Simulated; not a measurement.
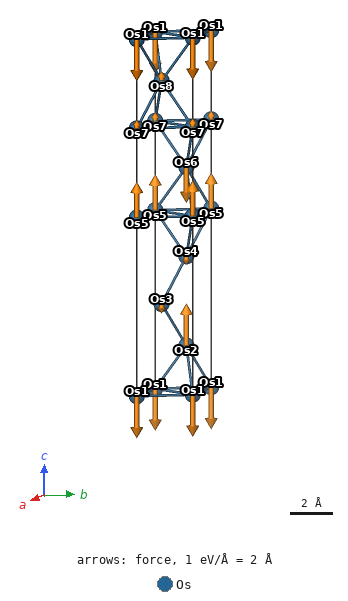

Starting geometry of solid Os (a generated structure, set up in P-3m1) with the computed forces as orange arrows. Style: ball-and-stick. Shown: the cell of the calculation, slightly off an axis.

Case: stacking ABCBABAC.

Computed with DFT PBE, scalar-relativistic, plane waves, PAW. Settings: plane-wave cutoff 420 eV; k-point mesh 18 × 18 × 3; occupations gaussian; smearing width 0.1 eV; no spin polarisation; cell and atoms relaxed; force threshold 0.01 eV/Å; at most 45 steps.

Is this structure relaxed? If not, where do the atoms go?

Answer. It isn't relaxed: the largest force vector, on Os atoms, is 1.03 eV/Å. The atoms end up moving mostly along the starting forces (cosine between the two patterns 0.95). The energy falls by 14.2 meV per atom in 3 accepted moves (6 points after the start). Largest force component: 1 eV/Å at the start, 0.0007 eV/Å at the end. The pressure goes from 1.39 to 0.00 GPa. The line search rejected the trial steps at points 1, 3 of the run, counted from 0. At 1 point the geometry stayed and the basis and grid were re-selected for the new cell (energy shift of less than 0.05 meV per atom at most each time). The largest moves relative to the cell, 0.056 Å, are those of Os1 and Os2. Os1 goes along −c. Cell: a = b 2.753 → 2.744 Å (−0.3 %), c 17.404 → 17.585 Å (+1.0 %). Volume +0.4 %. Some distances before and after: Os1–Os2 2.694 → 2.802 Å, Os4–Os5 2.694 → 2.738 Å, Os5–Os6 2.694 → 2.652 Å, Os1–Os8 2.694 → 2.668 Å. The space group stays P-3m1 (No. 164).

Cost: the PBE cell relaxation behind this (8 atoms in its input) took 2 min (wall time) on one thread of AMD EPYC 9R45 (Zen 5), with a peak memory of 0.89 GiB. Launch command: `dft run input.yaml --threads 1 --pin off --max-ram 2560MiB --backend cpu --events-out ev --progress --plain --runs-dir out`. The host was shared with other jobs. The program was a development build.
